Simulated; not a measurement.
# Band-structure calculation of SnSe2 (part 2 of 2)

Continued. System: SnSe2 (P-3m1, 3 atoms in the cell). Method: DFT, HSE06, plane waves, PAW, no spin polarisation; cutoff 420 eV, 6×6×4 k-mesh, fixed occupations. The structure was built on a prototype by a generator. The geometry comes from this level: r2scan-rvv10 (a point of a series of strains). It belongs to a series of runs on one base structure; here: hydrostatic strain +1.0%.

Geometry of the input (Å; fractional positions):
```
3.8634  0.0000  0.0000
-1.9317  3.3458  0.0000
0.0000  0.0000  6.2893
Sn 0.0000  0.0000  0.0000
Se 0.3333  0.6667  0.2491
Se 0.6667  0.3333  0.7509
```

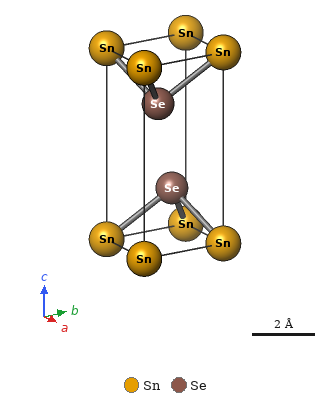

*The structure as given in the input (ball-and-stick view of the cell of the calculation, seen slightly off an axis). An atom can appear more than once, as a periodic image.*

### Output, continued
```
  k-point 1: bands = ["-43.6340", "-43.6340", "-43.6339", "-43.6339", "-43.6005", "-43.6005", "-43.6003", "-43.6003", "-43.5864", "-43.5863", "-16.4300", "-16.4300", "-16.3763", "-16.3666", "-16.3666", "-7.9945", "-6.4885", "0.8233", "5.6307", "6.1412", "6.1412", "6.6117", "6.6117", "9.3211", "10.6202", "12.2128", "12.2128"]
  k-point 2: bands = ["-43.6340", "-43.6340", "-43.6339", "-43.6339", "-43.6004", "-43.6004", "-43.6004", "-43.6004", "-43.5864", "-43.5863", "-16.4300", "-16.4300", "-16.3763", "-16.3666", "-16.3666", "-7.8998", "-6.6578", "1.3266", "4.7412", "6.1020", "6.1020", "6.6777", "6.6777", "9.8884", "10.5567", "12.0874", "12.0874"]
  k-point 23: bands = ["-43.6337", "-43.6337", "-43.6337", "-43.6337", "-43.6005", "-43.6005", "-43.6005", "-43.6003", "-43.5862", "-43.5862", "-16.4508", "-16.4508", "-16.3619", "-16.3619", "-16.3482", "-5.9400", "-5.9400", "-0.8563", "2.5509", "2.5509", "3.0637", "6.4238", "6.4238", "9.9517", "12.3709", "12.3709", "13.9483"]
```

### File bands.tsv
```
# k_distance	band_0	band_1	band_2	band_3	band_4	band_5	band_6	band_7	band_8	band_9	band_10	band_11	band_12	band_13	band_14	band_15	band_16	band_17	band_18	band_19	band_20	band_21	band_22	band_23	band_24	band_25	band_26
# fermi_ev = 6.789966
# lock_threshold_ev = 1e-6
# [0, 0, 0] at k_distance = 0.000000
# [0.5, 0, 0] at k_distance = 0.938965
# [0.3333333333, 0.3333333333, 0] at k_distance = 1.481077
# [0, 0, 0.5] at k_distance = 2.674832
# [0.5, 0, 0.5] at k_distance = 3.613797
# [0.3333333333, 0.3333333333, 0.5] at k_distance = 4.155909
# [-0.088542, 0.177083, 0] at k_distance = 5.249409
# [0, 0.460938, 0.338542] at k_distance = 5.966919
# levels_relative_to = fermi_ev
# free_energy_ev = -16970.486920
# largest_residual_norms_ev = 1.024e-4 1.042e-4 1.626e-4 1.302e-4 1.444e-4 1.069e-4 1.128e-4 1.089e-4 1.137e-4 1.044e-4 1.037e-4 1.276e-4 1.528e-4 1.542e-4 1.671e-4 2.714e-4 2.718e-4 5.421e-4 1.184e-3 7.310e-4 7.604e-4 1.058e-3 1.148e-3 1.286e-3 1.019e-3 1.177e-3 1.069e-3
0.000000	-50.423939	-50.423939	-50.423904	-50.423904	-50.390528	-50.390528	-50.390206	-50.390206	-50.376422	-50.376194	-23.219974	-23.219974	-23.166319	-23.156538	-23.156538	-14.862989	-13.121062	-6.367483	-0.595852	-0.595852	-0.257376	-0.257376	-0.076059	1.710193	3.845270	5.555274	5.555274
0.938965	-50.423833	-50.423792	-50.423597	-50.423564	-50.390515	-50.390479	-50.390328	-50.390273	-50.376218	-50.376158	-23.273985	-23.204799	-23.174283	-23.134989	-23.134084	-13.190216	-12.664074	-7.485962	-4.552524	-2.944405	-2.610368	-1.103558	-0.225827	1.773671	4.659787	6.351757	6.388434
1.481077	-50.423687	-50.423687	-50.423660	-50.423640	-50.390545	-50.390436	-50.390436	-50.390198	-50.376178	-50.376178	-23.240664	-23.240664	-23.151841	-23.151841	-23.138252	-12.741837	-12.741837	-7.714669	-3.735581	-3.735581	-3.373763	-1.466374	-1.466374	2.093880	7.439201	7.439201	8.144385
2.674832	-50.423938	-50.423938	-50.423905	-50.423905	-50.390375	-50.390375	-50.390355	-50.390355	-50.376359	-50.376262	-23.219979	-23.219979	-23.166220	-23.156545	-23.156545	-14.689773	-13.447744	-5.463389	-2.048720	-0.687960	-0.687960	-0.112284	-0.112284	3.098465	3.766777	5.297464	5.297464
3.613797	-50.423825	-50.423801	-50.423632	-50.423533	-50.390495	-50.390432	-50.390375	-50.390298	-50.376194	-50.376175	-23.274126	-23.204822	-23.174314	-23.134910	-23.134085	-13.096745	-12.741846	-7.613119	-4.989889	-2.443860	-2.047744	-0.773887	-0.593083	1.449717	5.113692	5.735760	6.751310
4.155909	-50.423688	-50.423688	-50.423686	-50.423620	-50.390446	-50.390436	-50.390436	-50.390300	-50.376172	-50.376172	-23.240757	-23.240757	-23.151852	-23.151852	-23.138173	-12.729998	-12.729998	-7.646274	-4.239100	-4.239100	-3.726258	-0.366144	-0.366144	3.161773	5.580897	5.580897	7.158328
5.249409	-50.423909	-50.423898	-50.423862	-50.423839	-50.390525	-50.390505	-50.390240	-50.390216	-50.376390	-50.376185	-23.230266	-23.215323	-23.161442	-23.159787	-23.153238	-14.622307	-12.973589	-6.333602	-2.275443	-1.901047	-0.631291	-0.414012	0.033717	2.928903	4.937687	5.071527	6.068325
5.966919	-50.423833	-50.423797	-50.423633	-50.423543	-50.390507	-50.390448	-50.390357	-50.390285	-50.376207	-50.376167	-23.273254	-23.204894	-23.174077	-23.135396	-23.134587	-13.176149	-12.708353	-7.562249	-4.809756	-2.465545	-2.270671	-0.818958	-0.503769	1.365501	5.092155	6.332022	6.841492
```

### File rho_z.tsv
```
# z_ang	rho[e/angstrom^3]
# format = dft-planar-average/11
# lattice	3.863400823	0.000000000	0.000000000
# lattice	-1.931700412	3.345803258	0.000000000
# lattice	0.000000000	0.000000000	6.289349855
# sites	3
# site	50	0.000000000	0.000000000	0.000000000
# site	34	-0.000000000	2.230535505	1.566604488
# site	34	1.931700412	1.115267753	4.722745367
0.000000	1.041405e0
0.139763	9.697668e-1
0.279527	7.941349e-1
0.419290	5.975965e-1
0.559053	4.480294e-1
0.698817	3.665109e-1
0.838580	3.481523e-1
0.978343	3.995443e-1
1.118107	5.565428e-1
1.257870	8.660321e-1
1.397633	1.272704e0
1.537397	1.524985e0
1.677160	1.395736e0
1.816923	9.918831e-1
1.956687	6.000968e-1
2.096450	3.550077e-1
2.236213	2.271059e-1
2.375977	1.584735e-1
2.515740	1.141467e-1
2.655503	8.132416e-2
2.795267	5.890747e-2
2.935030	4.508626e-2
3.074793	3.858702e-2
3.214557	3.858702e-2
3.354320	4.508626e-2
3.494083	5.890747e-2
3.633847	8.132416e-2
3.773610	1.141467e-1
3.913373	1.584735e-1
4.053137	2.271059e-1
4.192900	3.550077e-1
4.332663	6.000968e-1
4.472427	9.918831e-1
4.612190	1.395736e0
4.751953	1.524985e0
4.891717	1.272704e0
5.031480	8.660321e-1
5.171243	5.565428e-1
5.311007	3.995443e-1
5.450770	3.481523e-1
5.590533	3.665109e-1
5.730297	4.480294e-1
5.870060	5.975965e-1
6.009823	7.941349e-1
6.149587	9.697668e-1
```

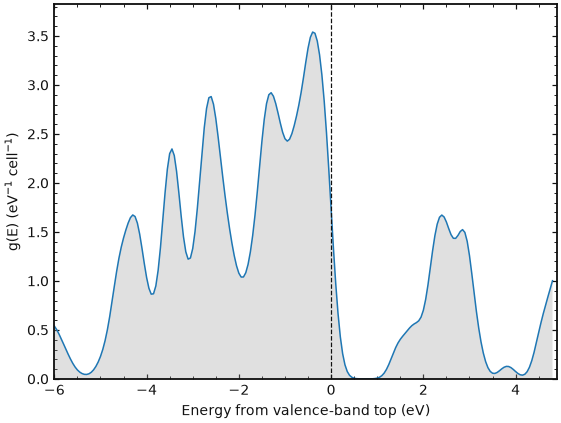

*Density of states (the curve is built from the levels of the k mesh with Gaussians 0.4 eV wide, which also blur the band edges), with energies from the valence-band top.*

There is a gap of 1.45 eV on the k-point mesh. Small ripples come from the finite k-point mesh.

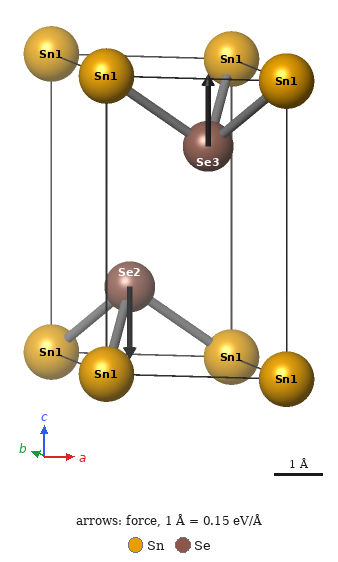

*Forces on the atoms as black arrows (ball-and-stick view of the cell of the calculation, seen slightly off an axis; atoms are numbered from 1 in the order of the input).*

The largest act on Se2, Se3 (0.23 eV/Å). The geometry is not a stationary point of this energy.

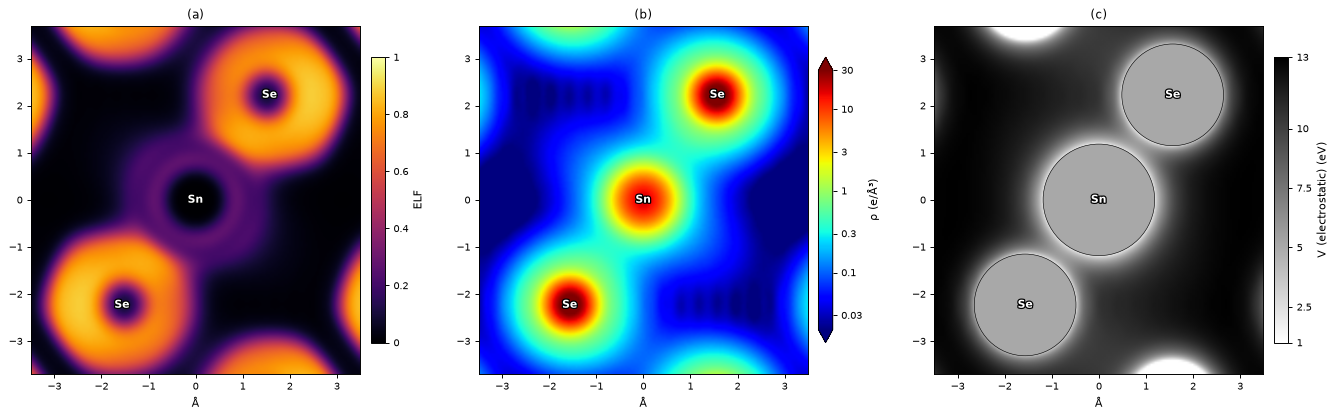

*(a) ELF; (b) valence charge density (pseudo); (c) electrostatic potential energy of an electron on the (110) plane of the conventional cell. Grey discs, where drawn, cover atomic cores.*

Sn–Se (2.73 Å): the density is about 0.39 e/Å³ at the midpoint; the ELF is about 0.65 at the midpoint. Away from the nuclei the density in this plane falls to 0.007 e/Å³ at its lowest. Outside the cores the potential energy rises away from the atoms and is highest about 2.5 Å from the nearest atoms; outside the discs it spans about 11 eV, and its zero is arbitrary. The plotted fields are those of the smooth pseudo-waves, so they aren't physical inside the PAW spheres.

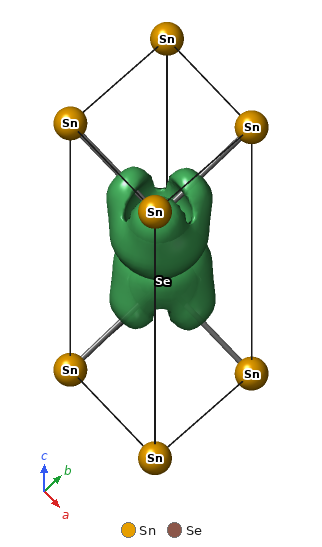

*Isosurface of the electron localisation function at 0.75 (green), seen at an oblique angle. Core shells and regions of very low density are left out. Sticks mark near contacts. The outline is the cell set on symmetry axes.*

Profiles from the grid: Sn–Se (2.73 Å): the ELF is about 0.65 at the midpoint.

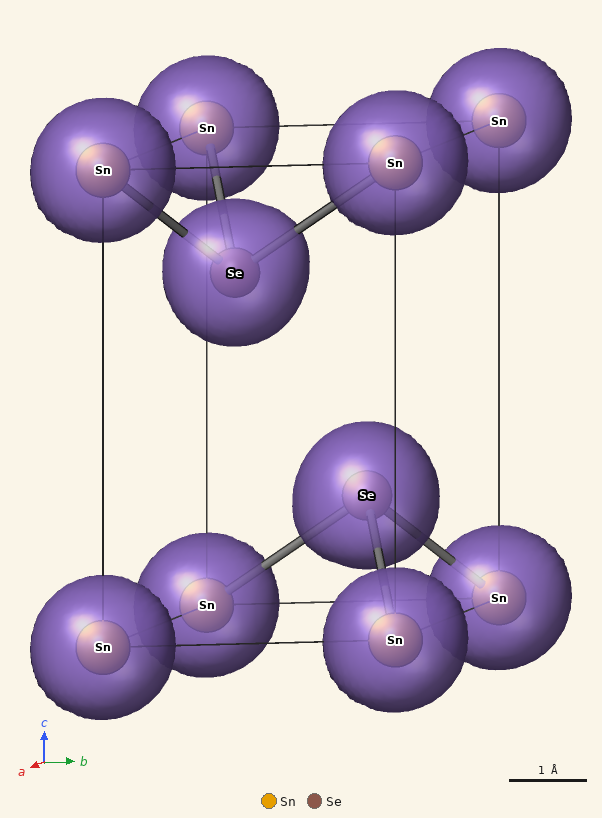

*Isosurface of the valence pseudo-density at 0.6 e/Å³ (purple), seen slightly off an axis. Sticks mark near contacts. The outline is the cell set on symmetry axes.*

At this value the density breaks into separate islands; it holds about 75 % of the electrons treated as valence (semicore included). It is pinched off along the Sn–Se (2.73 Å) contacts. On the grid the lowest density along these lines, outside the cores, is 0.38 e/Å³ (Sn–Se, 2.73 Å).

### Summary

```json
{"quantity": "outcome", "value": "converged"}
{"quantity": "space group (tolerance 0.01 Å)", "value": "P-3m1 (164)"}
{"quantity": "electrons treated", "value": "46"}
{"quantity": "free energy", "value": "−16970.4869 eV"}
{"quantity": "Fermi energy", "value": "6.790 eV"}
{"quantity": "gap on the k-point mesh", "value": "1.45 eV"}
{"quantity": "pressure", "value": "−1.00 GPa"}
{"quantity": "largest force (length of the vector)", "value": "0.230 eV/Å"}
{"quantity": "wall time", "value": "44 s (CPU time 68 s)"}
{"quantity": "peak memory", "value": "2.9 GiB"}
```

### Notes

Warnings of the run: the exchange loop's threshold is looser than advised for the stress; the SCF threshold is looser than advised for the printed stress.

Hardware used: one NVIDIA H100 GPU, with 2 threads of AMD EPYC 7R13 (Zen 3). The host was shared with other jobs. The program was a development build.
